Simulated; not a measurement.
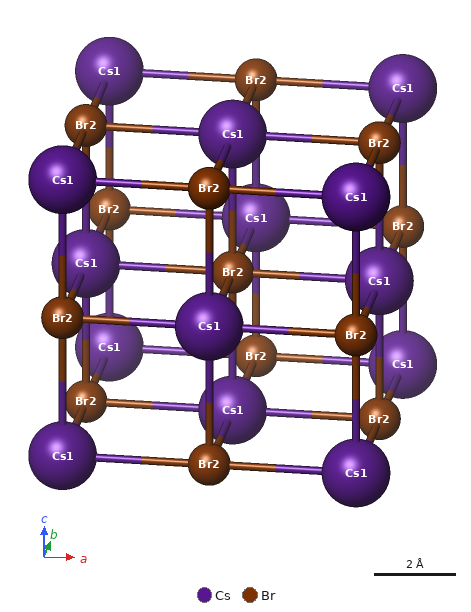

Reference structure: a crystal of CsBr (a generated structure, set up in Fm-3m). A ball-and-stick model of the conventional cell (4 times the calculation's cell), seen from a free direction. Lengths and directions refer to the drawn axes.

Level of theory: DFT, PBE, PAW with the program's default frozen-core files, scalar-relativistic. Settings: plane-wave cutoff 420 eV; k-point mesh 10 × 10 × 10; occupations fermi dirac; smearing width 0.03 eV; no spin polarisation.

Now this is done to it. All lengths are scaled by +1.6 % (volume +5.0 %), the atoms keeping their fractional coordinates. No relaxation follows.

What does the calculation give for the changed structure?

Answer. Among the bonded contacts that change: Br–Cs 3.692 → 3.753 Å. The space group stays Fm-3m (No. 225). Energy change: +3.3 meV per atom. The pressure goes from 0.0 to −0.4 GPa. All forces vanish by symmetry.

The changed structure in the same view:

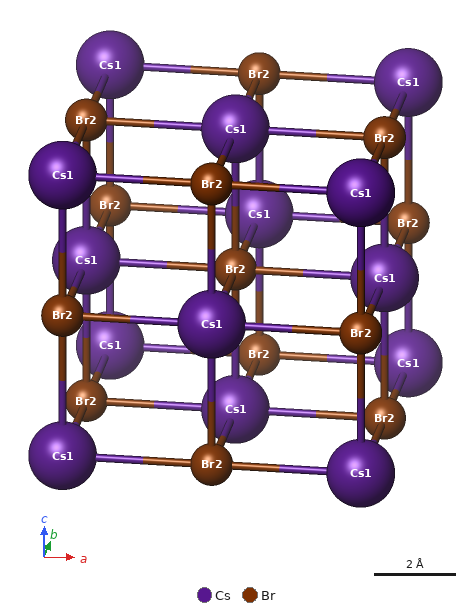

Cost: of two timed runs behind this (inputs of 2 atoms), the shorter took 5.3 s of wall time and the longer 17 s, on one thread (processor not recorded). The program was a development build.
